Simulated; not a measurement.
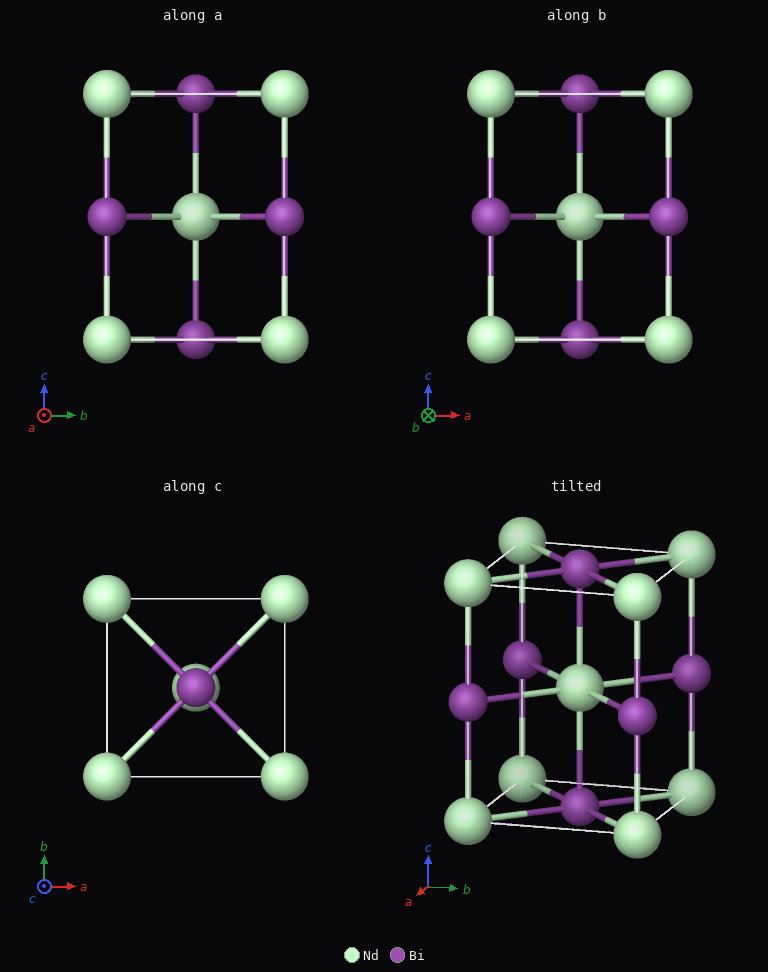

The image is a ball-and-stick drawing of a crystal, viewed along the a axis, along the b axis, along the c axis and slightly off an axis. The parallelepiped is the conventional unit cell.

Lattice parameters: a = 4.6738 Å, b = 4.6738 Å, c = 6.4616 Å, α = 90.000°, β = 90.000°, γ = 90.000°.

Question: Reconstruct the structure as a CIF with its space group and independent sites.

Answer:
```cif
data_structure
_symmetry_space_group_name_H-M 'I 4/m m m'
_symmetry_Int_Tables_number 139
_cell_length_a 4.6738
_cell_length_b 4.6738
_cell_length_c 6.4616
_cell_angle_alpha 90.000
_cell_angle_beta 90.000
_cell_angle_gamma 90.000
_cell_volume 141.15
loop_
_atom_site_label
_atom_site_type_symbol
_atom_site_symmetry_multiplicity
_atom_site_Wyckoff_symbol
_atom_site_fract_x
_atom_site_fract_y
_atom_site_fract_z
_atom_site_occupancy
Nd1 Nd 2 a 0.0000 0.0000 0.0000 1
Bi1 Bi 2 b 0.0000 0.0000 0.5000 1
```

It goes back to a structure type filled with these elements by a generator (whether the compound takes this form wasn't checked). The cell was then strained or its atoms displaced on purpose. It went into a calculation with the program.

The run behind this (2 atoms in its input) took 3.3 min of wall time on one thread (processor not recorded). The program was a development build.
